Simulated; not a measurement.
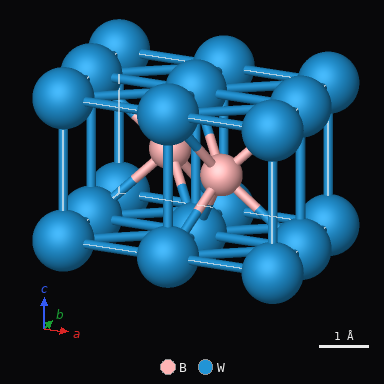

Crystal structure, ball-and-stick style, seen slightly off an axis. One conventional unit cell is framed, with atoms on its boundary repeated. Cell: a = 5.76 Å, b = 5.76 Å, c = 2.98 Å, α = 90.00°, β = 90.00°, γ = 120.00°.

The initial geometry was a random cell made by a generator, so it need not be a real form of the compound. Earlier steps of the study may have refined or changed the cell and positions. An electronic-structure calculation with the program was run on it.

Describe the crystal.

Answer. Its composition is BW$_{2}$. Symmetry: P6/mmm (No. 191), primitive hexagonal lattice. With Z = 2, the cell contains 2 B, 4 W. Counting atoms within bonding range gives coordination numbers of B 6 and W 8 to 12 (mean 11.0).

The numbers come from an electronic-structure code, DFT PBE, scalar-relativistic, plane waves, PAW, using cutoff 420 eV, 12×12×12 k-mesh, Gaussian smearing of 0.1 eV, no spin polarisation.

What does the calculation say: metal or gapped?

Answer. A metal: bands cross the Fermi level.

How are the electrons shared out in a Bader analysis?

Answer. B -0.99 e; W +0.08 to +0.63 e.

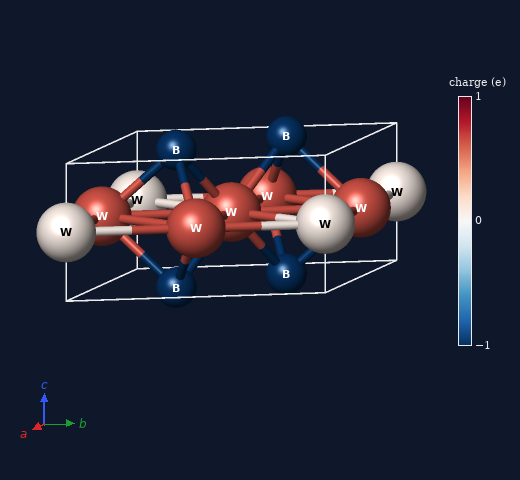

The atoms coloured by those charges. The run's cell of 6 atoms is drawn, so axes and origin can differ from the first picture.

Is the structure relaxed at this level of theory?

Answer. Yes. All forces vanish to within 0.01 eV/Å. The pressure is 0.0 GPa, close to zero.

Run time: the PBE single point behind this (6 atoms in its input) took 5.1 min on one thread of Intel Xeon at 2.5 GHz (Skylake/Cascade Lake), with a peak memory of 0.79 GiB. The command was `dft run input.yaml --threads 1 --pin off --max-ram 2560MiB --backend cpu --events-out ev --progress --plain --runs-dir out`. The host was shared, so the time is rough. The program was a development build.
